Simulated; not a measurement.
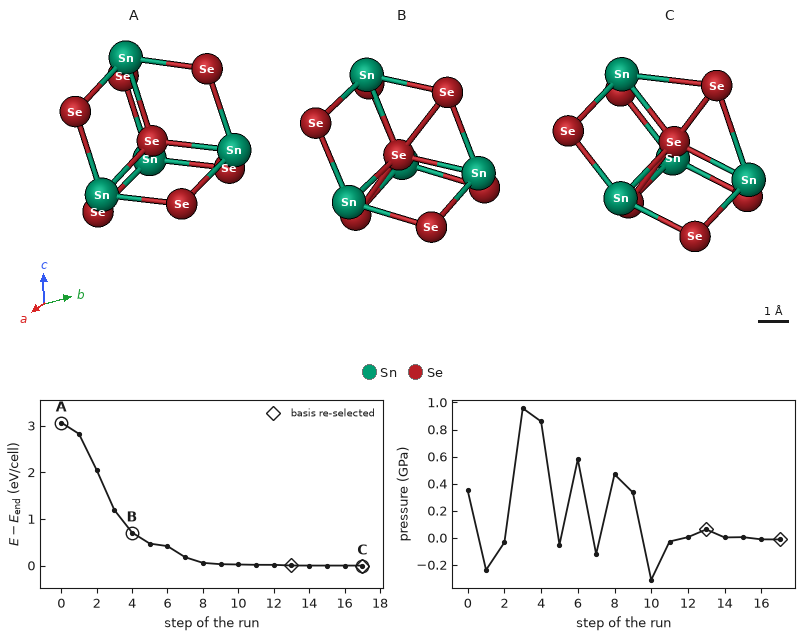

Frames of a relaxation of crystalline SnSe2 (built on the fluorite type), marked on the history of the run. A ball-and-stick model of the atoms within 4.2 Å of the atom that moves most (axes of the cell of the calculation, reduced to other axes), seen slightly off an axis. Lengths and directions refer to the drawn axes.

Case: shaken.

These are results of DFT, PBEsol, plane waves, PAW, not measurements. Set-up: plane-wave cutoff 420 eV; k-point mesh 4 × 4 × 4; occupations fermi dirac; smearing width 0.05 eV; no spin polarisation; cell and atoms relaxed; force threshold 0.01 eV/Å; at most 120 steps.

Describe the path.

The atom that moves furthest relative to the cell is a Se atom (0.54 Å along [0 1 1]). By element the largest moves are Se 0.54 Å, Sn 0.21 Å. The drawn cell changes as follows: a 4.793 → 5.152 Å (+7.5 %), b 8.164 → 7.821 Å (−4.2 %), c 8.286 → 7.817 Å (−5.7 %), α 71.5° → 91.5°, β 88.9° → 90.0°, γ 89.1° → 90.0°; the volume changes by +2.4 %. Among the contacts that change: Se–Se 3.388 → 2.616 Å, Se–Sn 2.823 → 3.405 Å, Se–Se 3.331 → 2.841 Å, Se–Sn 2.937 → 3.401 Å. Bond angles that change, for instance: Se–Sn–Se 109.0° → 152.6°, Sn–Se–Sn 109.2° → 152.6°, Se–Sn–Se 110.8° → 132.4°. The space group (tolerance 0.01 Å) goes from P1 (No. 1) to Pmmn (No. 59). Over 15 accepted moves (17 points after the start) the energy falls by 3.068 eV per cell of the calculation. Largest force component: 0.16 eV/Å at the start, 0.0026 eV/Å at the end. Pressure: 0.35 GPa at the start and −0.01 GPa at the end. At 2 points the geometry stayed and the basis and grid were re-selected for the new cell (energy shift of 13.8 meV per cell of the calculation at most each time). Energy changes below include the shifts from bases selected anew. From step 0 to 4: a Se atom moves most (0.17 Å), volume +1.2 %, energy −2.358 eV per cell of the calculation. From step 4 to 17: a Se atom moves most (0.60 Å), volume +1.2 %, energy −0.709 eV per cell of the calculation.

| step | E − E(0), meV/atom | largest force component, eV/Å | pressure, GPa | volume, Å³/atom | note |
| --- | --- | --- | --- | --- | --- |
| 0 | 0.00 | 0.1648 | 0.35 | 25.615 |  |
| 1 | -20.16 | 0.2437 | -0.24 | 25.840 |  |
| 2 | -84.83 | 0.3963 | -0.03 | 25.720 |  |
| 3 | -156.29 | 0.2581 | 0.96 | 25.426 |  |
| 4 | -196.54 | 0.6778 | 0.86 | 25.920 |  |
| 5 | -216.34 | 0.2639 | -0.05 | 26.345 |  |
| 6 | -220.86 | 0.5170 | 0.58 | 26.236 |  |
| 7 | -240.69 | 0.2675 | -0.12 | 26.305 |  |
| 8 | -250.75 | 0.1018 | 0.47 | 25.932 |  |
| 9 | -253.15 | 0.1095 | 0.34 | 25.954 |  |
| 10 | -253.70 | 0.0309 | -0.31 | 26.245 |  |
| 11 | -254.25 | 0.0264 | -0.03 | 26.119 |  |
| 12 | -254.32 | 0.0025 | 0.01 | 26.113 |  |
| 13 | -255.48 | 0.0027 | 0.06 | 26.113 | same geometry, new basis |
| 14 | -255.59 | 0.0115 | 0.00 | 26.191 |  |
| 15 | -255.60 | 0.0079 | 0.01 | 26.239 |  |
| 16 | -255.62 | 0.0026 | -0.01 | 26.236 |  |
| 17 | -255.64 | 0.0026 | -0.01 | 26.236 | same geometry, new basis |

Cost: the PBEsol relaxation behind this (12 atoms in its input) took 5.8 min of wall time on one NVIDIA H100 GPU, with 2 threads of AMD EPYC 7R13 (Zen 3). The host was shared, and the program was a development build.
